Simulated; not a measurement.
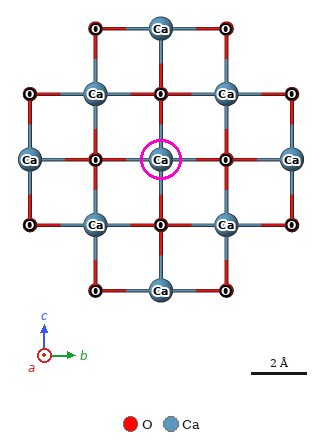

Perfect CaO. Style: ball-and-stick. Shown: the atoms within 6.0 Å of one point, in a slice 4.2 Å thick across the line of sight, along the a axis.

The calculation used DFT, PBEsol, PAW, plane waves. Settings: plane-wave cutoff 420 eV; k-point mesh 1 × 1 × 1; mesh shifted by (0.25, 0.25, 0.25); no spin polarisation. Fermi-Dirac smearing of 0.01 eV. The axes drawn are those of the host's conventional cell.

A calcium atom is replaced by oxygen at the ringed place, in charge state 0. The supercell has 64 sites, and the atoms are relaxed at the host's cell.

Predict the relaxed surroundings of the defect.

In the host the Ca atom has 6 O at 2.38 Å; the O atom ends with 1 O at 1.38 Å. Of the host's atoms, an oxygen atom moves furthest from its site, by 0.19 Å. The O atom itself moves about 1.28 Å from where it was put, the exact value depending on how a shift of the host is counted.

The relaxed defect, seen from the same direction:

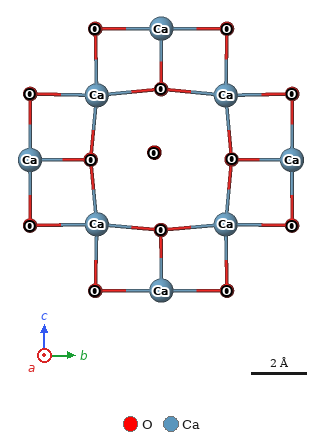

Timing: the PBEsol relaxation behind this (64 atoms in its input) took 7.4 s of wall time on one NVIDIA GB200 GPU, with 8 threads of Arm Neoverse V2. The machine was shared, so the time is rough. The program was a development build.
